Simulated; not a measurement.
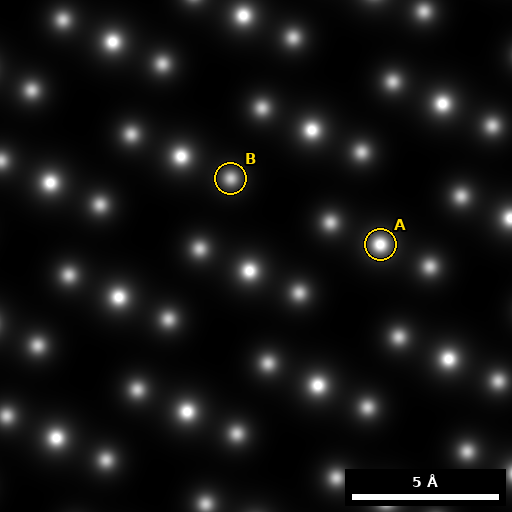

Map of the projected electrostatic potential of ThI2 (Fm-3m, No. 225) along [110]. Computed as the sum of neutral-atom potentials (tabulated electron scattering factors, B = 0.5 Å²) projected along the beam and smoothed by 0.25 Å; brighter is more positive. Model: the input geometry of an electronic-structure calculation (not necessarily at equilibrium); the starting structure was generated, so it need not be a known form of this composition.

```cif
data_structure
_symmetry_space_group_name_H-M 'Fm-3m'
_symmetry_Int_Tables_number 225
_cell_length_a 7.4900
_cell_length_b 7.4900
_cell_length_c 7.4900
_cell_angle_alpha 90.000
_cell_angle_beta 90.000
_cell_angle_gamma 90.000
_cell_volume 420.19
loop_
_atom_site_label
_atom_site_type_symbol
_atom_site_symmetry_multiplicity
_atom_site_Wyckoff_symbol
_atom_site_fract_x
_atom_site_fract_y
_atom_site_fract_z
_atom_site_occupancy
Th1 Th 4 a 0.00000 0.00000 0.00000 1
I1 I 8 c 0.25000 0.75000 0.75000 1
```

Question: Assign the marked columns.

Answer: A: Th (1 Th per 5.30 Å along the beam; the brightest kind). B: I (1 I per 5.30 Å along the beam; about 70 % of the brightest peak). Brightness is counted from the darkest point of the image.

Cost: a run of the PBEsol single point behind this (3 atoms in its input) took 14 s on 4 threads of Arm Neoverse N1. Launch command: `dft run input.yaml --threads 4 --pin off --max-ram 4096MiB --backend cpu --events-out ev --progress --plain --runs-dir out`. The host was shared, and the program was a development build.
